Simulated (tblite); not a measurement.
**AlGaP₂: single-point calculation**

System: AlGaP₂ (P-4m2, 4 atoms in the cell).
Method: with the settings of its input (tblite 0.8.0).

The structure was built on a prototype by a generator; it need not be a known phase. The run did not end well. The geometry comes from this level: r2SCAN. It belongs to a series of runs on one base structure; here: method = IPEA1-xTB.

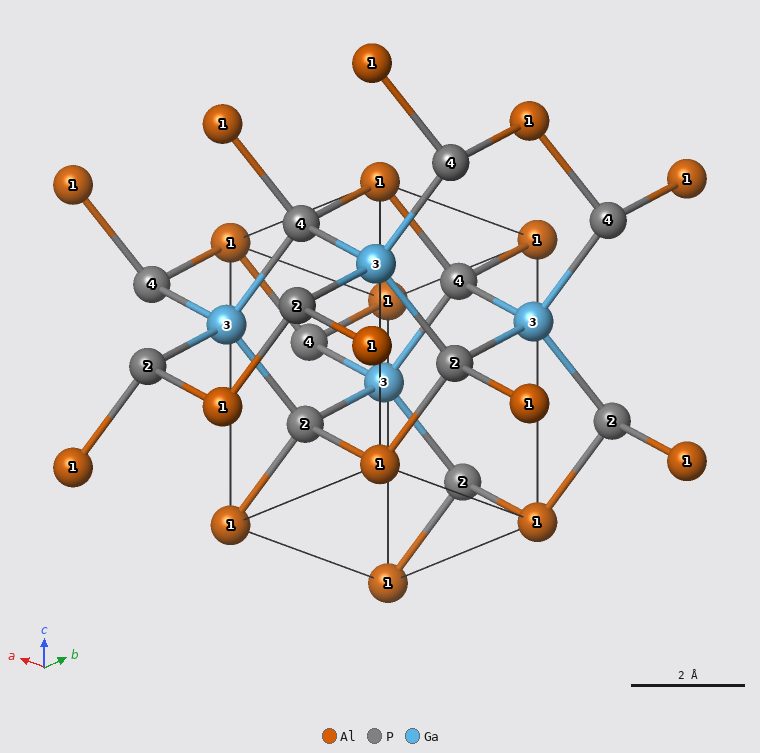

Figure 1. The structure (ball-and-stick view of the cell of the calculation, repeated 2 × 2 × 1, seen at an oblique angle; atoms are numbered from 1 in the order of the input). Near neighbours in the crystal (not all of them lie inside the picture): Al has 4 P at 2.37 Å; P has 2 Al at 2.37 Å and 2 Ga at 2.37 Å; Ga has 4 P at 2.37 Å.

Input file:
```python
import json
from ase import Atoms
from ase.build import make_supercell
from ase.units import Bohr, GPa, Hartree
from tblite.interface import Calculator

atoms = Atoms(['Al', 'P', 'Ga', 'P'],
              cell=[[3.86789189, 0.0, 0.0], [0.0, 3.86789189, 0.0], [0.0, 0.0, 5.45868127]],
              scaled_positions=[[0.0, 0.0, 0.0], [0.0, 0.5, 0.249813806], [0.5, 0.5, 0.5], [0.5, 0.0, 0.750186194]],
              pbc=True)
cluster = make_supercell(atoms, [[3, 0, 0], [0, 3, 0], [0, 0, 2]])
calc = Calculator('IPEA1-xTB', cluster.numbers, cluster.positions / Bohr, lattice=cluster.cell[:] / Bohr, periodic=cluster.pbc)
calc.set('temperature', 0.02 / Hartree)
calc.set('max-iter', 150)
res = calc.singlepoint()
levels = res.get('orbital-energies') * Hartree
nv = round(res.get('orbital-occupations').sum() / 2)
cells = len(cluster) // len(atoms)
out = {'energy_per_cell': res.get('energy') * Hartree / cells, 'homo': levels[nv - 1], 'lumo': levels[nv],
       'stress': (-res.get('virial') * Hartree / cluster.get_volume() / GPa).tolist(), 'charges': res.get('charges')[:len(atoms)].tolist(), 'electrons': 2 * nv / cells}
json.dump(out, open('results.json', 'w'))
for key, value in out.items():
    print(key, value)
```

Run on 1 thread of Arm Neoverse V1, 24 GiB of memory available, shared host.

Run as:
```bash
python run.py
```

Output:
```
------------------------------------------------------------
  cycle        total energy    energy error   density error
------------------------------------------------------------
      1     0.4919465783201   0.0000000E+00             NaN
------------------------------------------------------------

tblite.exceptions.TBLiteRuntimeError: (sygvd) failed to solve eigenvalue problem. info=167
```

What the run reported:

```json
{"quantity": "outcome", "value": "ended with an error"}
{"quantity": "space group (tolerance 0.01 Å)", "value": "P-4m2 (115)"}
{"quantity": "wall time", "value": "2 s"}
{"quantity": "peak memory", "value": "0.14 GiB"}
```

Settings noted for this run: method = IPEA1-xTB. The run ended with an error.
